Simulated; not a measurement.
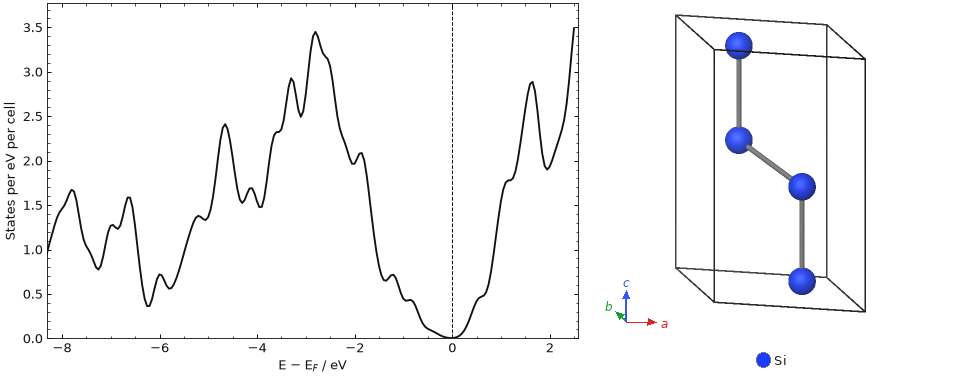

Density of states, beside the structure. Energies are counted from the Fermi level, put mid-gap where there is a gap. The curve is built from the levels of the k mesh with Gaussians 0.3 eV wide, which also blur the band edges.

Input of the run:

```
crystal:
  lattice:
    - [3.8321296558, 0.0, 0.0]
    - [-1.9160648279, 3.3187216325, 0.0]
    - [0.0, 0.0, 6.3412164343]
  atoms:
    - { symbol: Si, position: [0.3333333333, 0.6666666667, 0.0005609359] }
    - { symbol: Si, position: [0.6666666667, 0.3333333333, 0.5005609359] }
    - { symbol: Si, position: [0.3333333333, 0.6666666667, 0.3744390641] }
    - { symbol: Si, position: [0.6666666667, 0.3333333333, 0.8744390641] }
kpoints:
  mp_grid: { grid: [12, 12, 4] }
  band_path:
    path:
      - [0.0, 0.0, 0.0]
      - [0.5, 0.0, 0.0]
      - [0.3333333333, 0.3333333333, 0.0]
      - [0.0, 0.0, 0.5]
      - [0.5, 0.0, 0.5]
      - [0.3333333333, 0.3333333333, 0.5]
      - [0.0, 0.5, 0.0]
    npoints: 1
hamiltonian:
  xc: r2scan
scf:
  occupations: { method: fixed }
  n_extra_bands: 5
output:
  forces: true
  stress: true
  eigenvalues: true
  write_density: true
  write_potential: true
  elf: true
  volumetric_format: npy
```

Launched with:
```bash
dft run input.yaml --threads 4 --pin off --max-ram 7372MiB --backend cpu --events-out ev --progress --plain --runs-dir out
```

### Metal or insulator, going by the density of states?

There is a gap; over the k points computed it is 0.61 eV (indirect; the smallest direct gap is 1.36 eV).

### Where is the tallest peak of the filled states in the window?

Within the window shown, the tallest peak of the filled states lies 2.5 eV under the valence-band top, at about 3.4 states per eV and cell.

The r2SCAN single point behind this (4 atoms in its input) took 1.3 s (wall time) on 4 threads of AMD EPYC 9R45 (Zen 5). The host was shared, so the time is rough. The program was a development build.
